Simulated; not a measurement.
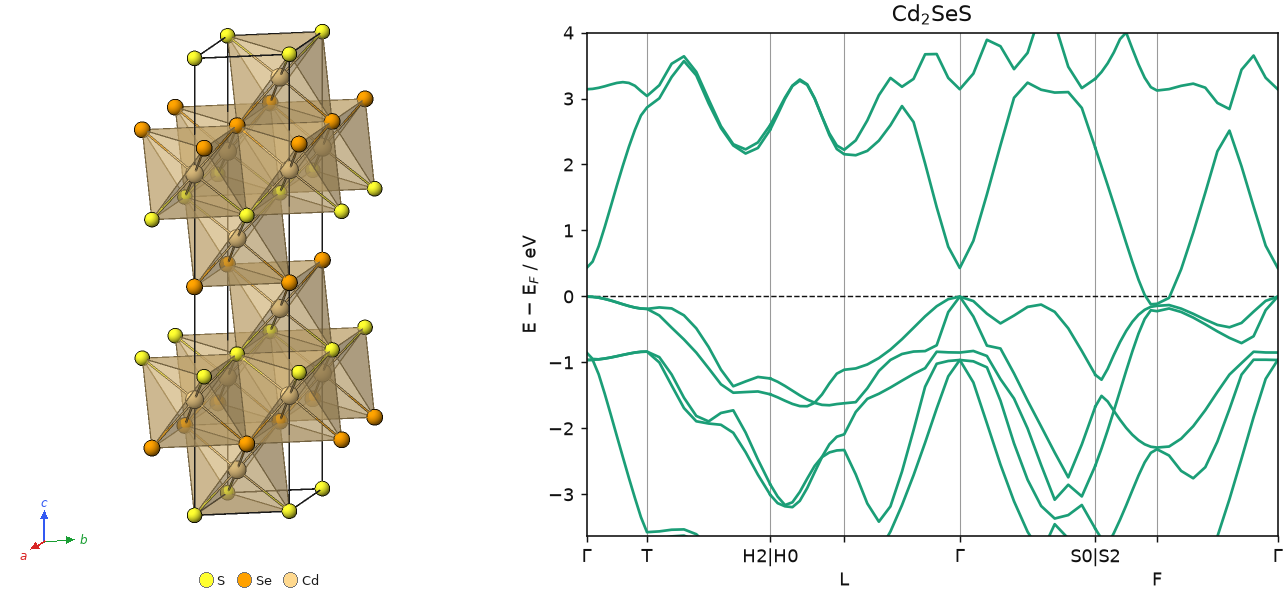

Band structure, beside the structure. Energies are counted from the Fermi level.

Calculation on Cd₂SeS (ordered alloy on rocksalt lattice), space group R-3m (No. 166), 4 atoms in the primitive cell, relaxed with r2SCAN; a = 3.939 Å, c = 19.296 Å (hexagonal axes).

PBE, built-in PAW set, no spin polarisation, no spin-orbit coupling, 8×8×8 k mesh, 420 eV cutoff, Fermi-Dirac smearing of 0.02 eV.

Does this material conduct, going by its bands?

Answer. A metal: bands cross the Fermi level along this path.

Which levels at F lie nearest to the Fermi level?

Answer. At F the nearest levels lie 0.11 eV below and 3.12 eV above the Fermi level.

Spin-orbit coupling is left out, which matters for Se. The bands overlap only a little at an even electron count, and semilocal functionals can close small gaps, so the real material need not be a metal. The cell was built by a generator and needn't be a form met in nature. Bands are joined in order of energy, so crossings between the computed points show as kinks or gaps. In reduced coordinates of the cell that was run, L is (0.5, 0, 0) and F is (0.5, 0.5, 0).

Run time: the PBE band structure behind this (4 atoms in its input) took 21 s of wall time on 2 threads (processor not recorded). Command: `dft run input.yaml --threads 2 --pin off --max-ram 2211MiB --backend cpu --events-out ev --progress --plain --runs-dir out`. The program was a development build.
